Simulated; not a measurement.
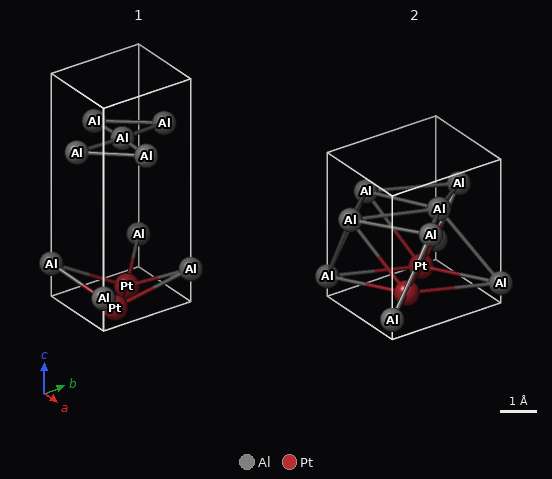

Two geometries of crystalline Al2Pt (a generated structure, set up in P31m) (coarse preliminary run), drawn at one scale. One is the start of a relaxation, the other its converged end. Style: ball-and-stick. Shown: the cell of the calculation, slightly off an axis.

Method: DFT PBE, scalar-relativistic, plane waves, PAW. Set-up: plane-wave cutoff 420 eV; k-point mesh 6 × 6 × 4; occupations gaussian; smearing width 0.1 eV; no spin polarisation; cell and atoms relaxed; force threshold 0.04 eV/Å; at most 70 steps.

Which one is relaxed?

Structure 2 is the relaxed one. The largest moves relative to the cell, 0.76 Å, are those of Al atoms. Largest moves by element: Al 0.76 Å, Pt 0.55 Å. The volume changes by −0.4 %, with a = b 4.022 → 4.999 Å (+24.3 %), c 6.590 → 4.249 Å (−35.5 %). Near-neighbour distances that change, for instance: Al–Pt 4.839 → 2.667 Å, Al–Al 4.274 → 2.771 Å, Al–Al 2.012 → 2.793 Å, Al–Al 3.423 → 2.771 Å. Among the angles between lasting bonds that change: Al–Al–Al 176.1° → 127.0°, Al–Al–Al 123.9° → 173.0°, Al–Al–Al 116.1° → 67.0°. The space group (tolerance 0.01 Å) goes from P31m (No. 157) to P-62m (No. 189). Over 17 accepted moves (20 points after the start) the energy falls by 19.987 eV per cell of the calculation. The largest force component goes from 8.2 to 0.0095 eV/Å. Pressure: 115.87 GPa at the start and 0.01 GPa at the end. The line search rejected the trial step at point 12 of the run, counted from 0. The SCF was repeated twice at an unchanged geometry on a basis and grid sized afresh for the cell, which shifted the energy by 0.203 eV per cell of the calculation at most.

Timing: the PBE cell relaxation behind this (6 atoms in its input) took 1.9 min on one thread of Intel Xeon at 2.7 GHz, with a peak memory of 0.38 GiB. The command was `dft run input.yaml --threads 1 --pin off --max-ram 2560MiB --backend cpu --events-out ev --progress --plain --runs-dir out`. The host was shared, and the program was a development build.
